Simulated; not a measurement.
**Band-structure calculation, with input and output: AlGaN2**

The run: band-structure calculation of AlGaN2 (P3m1, 4 atoms in the cell). Method and program: DFT, PBE, plane waves, PAW, no spin polarisation.

The structure was built on a prototype by a generator; it need not be a known phase. The geometry comes from this level: r2SCAN (a point of a series of strains). It belongs to a series of runs on one base structure; here: hydrostatic strain +0.5%. Figures and captions count atoms from 1; the log counts them from 0 in places.

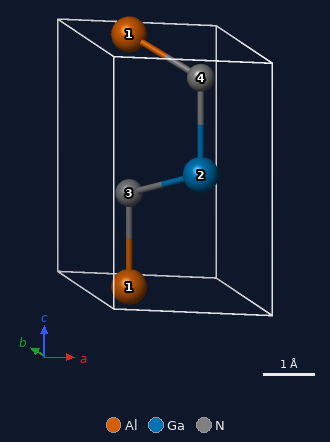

The structure (ball-and-stick view of the cell of the calculation, seen slightly off an axis; atoms are numbered from 1 in the order of the input).

Key numbers

| quantity | value |
| --- | --- |
| outcome | converged |
| space group (tolerance 0.01 Å) | P3m1 (156) |
| electrons treated | 26 |
| free energy | −5092.1312 eV |
| Fermi energy | 9.770 eV |
| gap on the k-point mesh | 2.78 eV |
| pressure | 2.35 GPa |
| largest force (length of the vector) | 0.077 eV/Å |
| hardware | 4 threads of an Arm (aarch64) CPU, shared host |
| wall time | 2.8 s (CPU time 10 s) |
| peak memory | 0.4 GiB |

Input file
```yaml
crystal:
  lattice:
    - [3.1597710376, 0.0, 0.0]
    - [-1.5798855188, 2.7364419887, 0.0]
    - [0.0, 0.0, 5.119461504]
  atoms:
    - { symbol: Al, position: [0.3333333333, 0.6666666667, -0.0026727559] }
    - { symbol: Ga, position: [0.6666666667, 0.3333333333, 0.4992153219] }
    - { symbol: "N", position: [0.3333333333, 0.6666666667, 0.3690663953] }
    - { symbol: "N", position: [0.6666666667, 0.3333333333, 0.8843910389] }
kpoints:
  mp_grid: { grid: [12, 12, 6] }
  band_path:
    path:
      - [0.0, 0.0, 0.0]
      - [0.5, 0.0, 0.0]
      - [0.3333333333, 0.3333333333, 0.0]
      - [0.0, 0.0, 0.5]
      - [0.5, 0.0, 0.5]
      - [0.3333333333, 0.3333333333, 0.5]
    npoints: 1
hamiltonian:
  xc: pbe
scf:
  occupations: { method: fermi_dirac, width: 0.02 }
  n_extra_bands: 5
output:
  forces: true
  stress: true
  eigenvalues: true
```

What the program printed
```
scf.n_extra_bands = 5 over 13 filled bands (N_el = 26.0): the run solves 18 bands
Engine: dft, aarch64-unknown-linux-gnu
Pseudopotentials: kind: paw
Pseudopotential: Al, paw, valence charge 3, recommended cutoff 420 eV (normal), Al.paw
Pseudopotential: Ga, paw, valence charge 13, recommended cutoff 420 eV (normal), Ga.paw
Pseudopotential: N, paw, valence charge 5, recommended cutoff 420 eV (normal), N.paw
Functional definition: PBE
  parameter kappa = 0.804
  parameter beta = 0.06672455060314922
  exchange = pbe_x(kappa = kappa, mu = beta*pi^2/3)
  correlation = pbe_c(beta = beta)
Crystal: 4 atoms, lattice volume = 44.266 Å³
Basis set: ecut = 420 eV, 845 PW (Γ), exchange–correlation on 48×48×72 points (8 copies of the dense FFT grid, shifted against one another)
Bands: 18, of which v1, the nominal top of the filled ones, is band 13 counted from 1 (12 counted from 0)
Symmetry: 6 space group operations
Space group: P3m1 (ITA 156), of the structure as read, at distance tolerance 3.5e-5 Å
k-points: 100 of 864 (time reversal used)
Non-local potential: Al, projectors of the file, l = 0: 2, l = 1: 2, l = 2: 1
Non-local potential: Ga, projectors of the file, l = 0: 2, l = 1: 2, l = 2: 3, l = 3: 1
Non-local potential: N, projectors of the file, l = 0: 2, l = 1: 2, l = 2: 1
PAW form: soft (Blöchl's): semilocal exchange-correlation on the pseudo side does not see the compensation charge
PAW one-centre angular grid: Al, 110 points (default); XC on 64 Gauss nodes
PAW one-centre angular grid: Ga, 590 points (default); XC on 64 Gauss nodes
PAW one-centre angular grid: N, 110 points (default); XC on 64 Gauss nodes
Initial density: superposition of atomic densities (neutral atoms: chi_scale 0, normalization atom), corrected by the library's trained network
Initial wavefunctions: pseudopotential atomic-orbital guess
Functional: x = pbe(κ = 0.804, μ = 0.2195149727645171), c = pbe(β = 0.06672455060314922)
SCF iter   1: F=—  HF=-5092.131727 eV  |F-HF|=—  |Δ(HF+E_count)|=         —  Δρ=1.80e-3  dr2=3.28e-3  ethr=1.77e-3  ⟨swp⟩=6.0  Hψ=9158  notcnv=0
preconditioner: auto → none  [insulator: Δε(μ)=2.796 eV  Ē_g=16.165 eV  σ=0.020 eV  W_gap=1.00  n_scr=10 (ndim 8)  ℏωp=28.5 eV  f_vac=0.000  D(μ)=0.00/eV (n_scr^D=0)  ε∞_Penn≈4.1]
SCF iter   2: F=—  HF=-5092.131377 eV  |F-HF|=—  |Δ(HF+E_count)|=   3.51e-4  Δρ=8.41e-4  dr2=5.74e-4  ethr=1.26e-5  ⟨swp⟩=2.3  Hψ=3705  notcnv=0  defer=98
SCF iter   3: F=—  HF=-5092.131331 eV  |F-HF|=—  |Δ(HF+E_count)|=   4.58e-5  Δρ=2.91e-4  dr2=7.87e-5  ethr=2.21e-6  ⟨swp⟩=2.0  Hψ=3122  notcnv=0  defer=98
SCF iter   4: F=—  HF=-5092.131226 eV  |F-HF|=—  |Δ(HF+E_count)|=   1.05e-4  Δρ=1.09e-4  dr2=1.82e-6  ethr=3.03e-7  ⟨swp⟩=2.0  Hψ=2868  notcnv=0  defer=98
iter 5 did not close the SCF: its close was put off for the readings that it lacked (scf_convergence_deferred on its scf_iter line)
SCF iter   5: F=-5092.131227 eV  HF=-5092.131227 eV  |F-HF|=6.84e-9  |Δ(HF+E_count)|=   1.42e-6  Δρ=1.46e-5  dr2=7.35e-8  ethr=7.00e-9  ⟨swp⟩=2.5  Hψ=3038  notcnv=0  defer=98
SCF iter   6: F=-5092.131227 eV  HF=-5092.131227 eV  |F-HF|=6.24e-9  |Δ(HF+E_count)|=   2.46e-8  Δρ=4.79e-6  dr2=7.55e-9  ethr=2.83e-10  ⟨swp⟩=5.2  Hψ=7956  notcnv=0
SCF 1 converged in 6 iterations: F = -5092.131227 eV  dr2 = 7.55e-9
  greatest PAW one-centre occupation: 0.995 electrons in one spin orbital (limit 2), on the Ga atom at site 1 (counted from 0), in its partial waves of l = 2
```

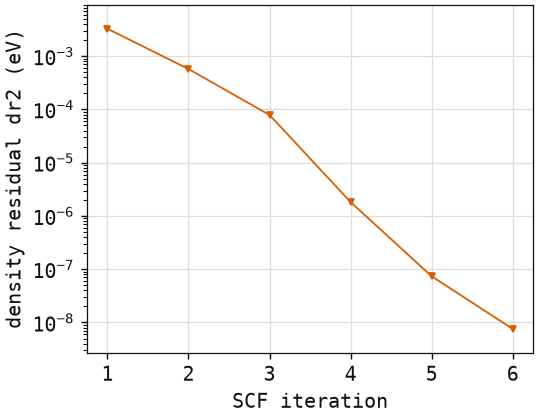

Convergence of the self-consistent field: density residual dr2 against the SCF iteration. The residual falls at every step.

```
NSCF: frozen V_eff on 6 k-points
SCF converged after 6 iterations
Free energy (F): -5092.131227 eV
Harris-Foulkes:  -5092.131227 eV  (|F-HF|=6.24e-9)
Internal energy: -5092.131227 eV  (E = F + TS)
E sigma→0 (E₀):  -5092.131227 eV
Fermi energy:    9.769934 eV
--- Per-component energies (eV) ---
  E_band       = -1.517584
  E_kinetic    = 405.643783
  E_local      = -2570.125003  (includes V_loc(G=0)·N_el)
  E_nonlocal   = 529.710686
  E_hartree    = 1167.834935
  E_xc         = -230.368029
  E_vxc        = -241.768295  (∫ρ·V_xc dr)
  E_paw        = -2715.461396  (= ΣΔE_a)
  E_vpaw       = -460.650653  (= ΣTr[D̂ρ^β])
  E_aug_tail   = 0.000136  (compensation charges beyond the density's cutoff)
  E_ewald      = -1679.366340
  E_smearing   = -0.000000  (= −TS)
  E_closure    = 0.000000  (closes the sum)
  Σ components = -5092.131227   (vs F -5092.131227, Δ=0.00e0)
--- Forces (eV/Å), atoms counted from 1 ---
  atom   1  Al     0.00000000     0.00000000    -0.01275241
  atom   2  Ga     0.00000000    -0.00000000     0.01871110
  atom   3  N      0.00000000     0.00000000    -0.07673643
  atom   4  N      0.00000000    -0.00000000     0.07082477
  max |Σ_I F_I| component: 4.70e-5 eV/Å
--- Stress (GPa, compression-positive) ---
        2.323192       0.000000       0.000000
        0.000000       2.323192       0.000000
        0.000000       0.000000       2.390009
  P = ⅓ Tr σ = 2.3455 GPa (23.455 kbar)
--- Band table (eV; the first three rows and the last of 100) ---
  k-point 0: bands = ["-7.1942", "-5.9683", "-4.8127", "-4.8127", "-4.5516", "-4.5516", "-3.7627", "1.8573", "7.2802", "7.2802", "8.2557", "8.3683", "8.3683", "11.1512", "13.8208", "17.9970", "18.8437", "18.8437"]
  k-point 1: bands = ["-7.1103", "-6.0042", "-4.8128", "-4.8128", "-4.5519", "-4.5519", "-3.9520", "2.2663", "7.3211", "7.3211", "7.5945", "8.3240", "8.3240", "11.7080", "13.8827", "17.8219", "18.8205", "18.8205"]
  k-point 2: bands = ["-6.8932", "-6.1220", "-4.8129", "-4.8129", "-4.5525", "-4.5525", "-4.2997", "3.2756", "6.3129", "7.4161", "7.4161", "8.2223", "8.2223", "12.6540", "13.9714", "17.4602", "18.4001", "18.8351"]
  k-point 99: bands = ["-6.1423", "-5.2888", "-4.7185", "-4.6250", "-4.5745", "-3.9244", "-2.8966", "2.3442", "3.4459", "4.2582", "4.4851", "7.0876", "7.2926", "14.8708", "15.3018", "15.5774", "15.9986", "18.1203"]
```

File bands.tsv
```
# k_distance	band_0	band_1	band_2	band_3	band_4	band_5	band_6	band_7	band_8	band_9	band_10	band_11	band_12	band_13	band_14	band_15	band_16	band_17
# fermi_ev = 9.769934
# lock_threshold_ev = 1e-6
# [0, 0, 0] at k_distance = 0.000000
# [0.5, 0, 0] at k_distance = 1.148057
# [0.3333333333, 0.3333333333, 0] at k_distance = 1.810889
# [0, 0, 0.5] at k_distance = 3.271695
# [0.5, 0, 0.5] at k_distance = 4.419753
# [0.3333333333, 0.3333333333, 0.5] at k_distance = 5.082584
# levels_relative_to = fermi_ev
# free_energy_ev = -5092.131227
# largest_residual_norms_ev = 3.540e-4 4.117e-4 1.103e-3 9.504e-4 8.307e-4 8.397e-4 7.153e-4 4.622e-4 4.667e-4 4.989e-4 1.160e-3 5.858e-4 7.557e-4 4.354e-4 3.466e-4 6.807e-4 8.132e-4 1.267e-3
0.000000	-16.964126	-15.738213	-14.582682	-14.582682	-14.321515	-14.321515	-13.532672	-7.912595	-2.489708	-2.489708	-1.514268	-1.401615	-1.401615	1.381307	4.050846	8.227016	9.073753	9.073753
1.148057	-15.986155	-15.265092	-14.474280	-14.439522	-14.267847	-13.706954	-12.961909	-7.427299	-6.008265	-5.199668	-3.817024	-3.451631	-2.255939	3.817186	4.425113	5.321217	8.242758	9.107823
1.810889	-15.918578	-15.181943	-14.483533	-14.389112	-14.344018	-13.582159	-12.714227	-6.509859	-6.409945	-5.419129	-4.241882	-4.016653	-3.970214	3.616780	6.745631	6.866155	7.321854	9.061425
3.271695	-16.494703	-16.010196	-14.582873	-14.582873	-14.322746	-14.322746	-14.230846	-5.569774	-4.468019	-2.296088	-2.296088	-1.609449	-1.609449	3.418419	4.161025	7.516406	8.139081	9.127591
4.419753	-15.959139	-15.135097	-14.483179	-14.441366	-14.268204	-13.800796	-13.010062	-7.881965	-7.047289	-3.318292	-3.211212	-3.009064	-2.804424	3.102533	3.664123	6.323295	7.584378	8.799625
5.082584	-15.912272	-15.058777	-14.488400	-14.394902	-14.344460	-13.694338	-12.666536	-7.425714	-6.323999	-5.511774	-5.284812	-2.682380	-2.477348	5.100829	5.531904	5.807479	6.228692	8.350331
```

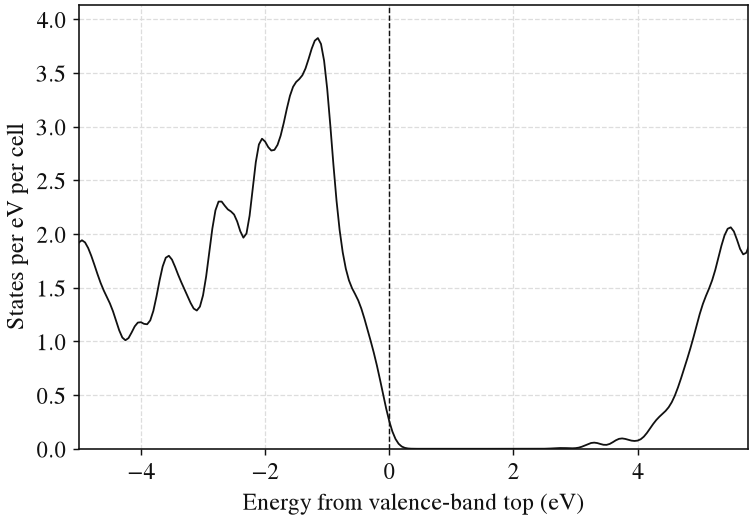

Density of states (the curve is built from the levels of the k mesh with Gaussians 0.3 eV wide, which also blur the band edges), with energies from the valence-band top. There is a gap of 2.78 eV on the k-point mesh. Small ripples come from the finite k-point mesh.
